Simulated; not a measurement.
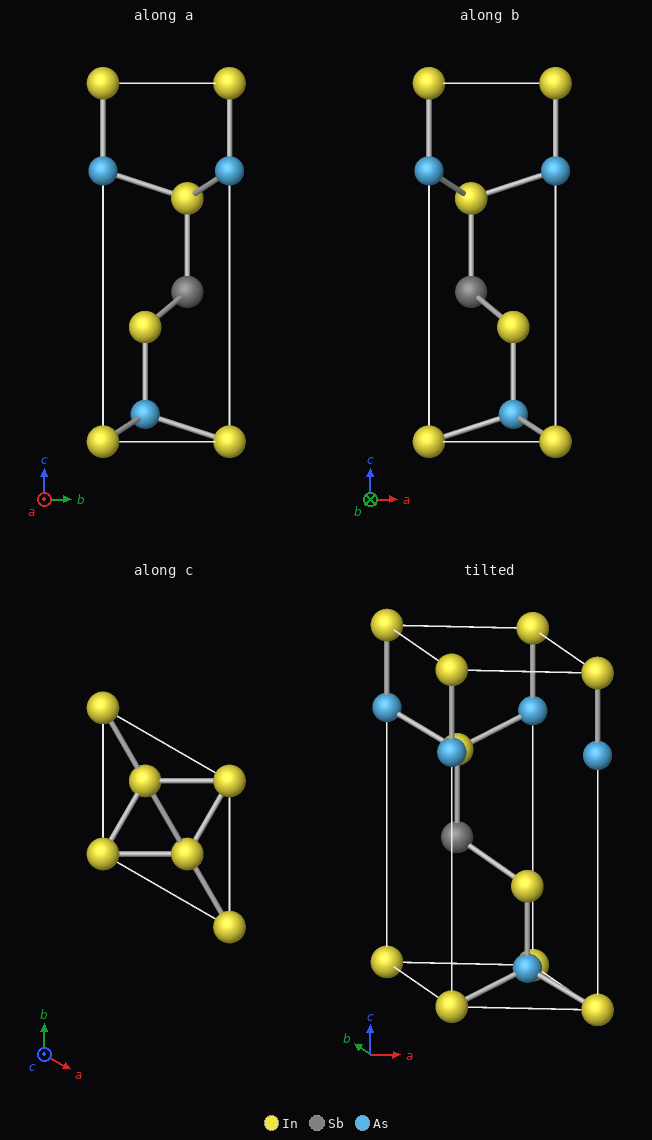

The crystal in a ball-and-stick representation, seen along the a axis, along the b axis, along the c axis and slightly off an axis. One conventional unit cell is framed, with atoms on its boundary repeated.

Lattice parameters: a = 4.481 Å, b = 4.481 Å, c = 10.991 Å, α = 90.00°, β = 90.00°, γ = 120.00°. Put a along x and b in the xy plane.

Question: Set out the cell and atoms as a POSCAR file, with free fractional coordinates to two decimals.

Answer:
```
In Sb As
1.0
     4.481    0.000    0.000
    -2.241    3.881    0.000
     0.000    0.000   10.991
In Sb As
3 1 2
Direct
  0.00 0.00 0.00
  0.3333 0.6667 0.68
  0.6667 0.3333 0.32
  0.3333 0.6667 0.42
  0.00 0.00 0.76
  0.6667 0.3333 0.08
```

The initial geometry was a structure type filled with these elements by a generator (whether the compound takes this form wasn't checked). What is shown is the relaxed result from the program, DFT PBE, scalar-relativistic, plane waves, PAW.

The PBE cell relaxation behind this (6 atoms in its input) took 46 s of wall time on 4 threads of Arm Neoverse V1, with a peak memory of 0.86 GiB. Command: `dft run input.yaml --threads 4 --pin off --max-ram 8192MiB --backend cpu --events-out ev --progress --plain --runs-dir out`. The host was shared, and the program was a development build.
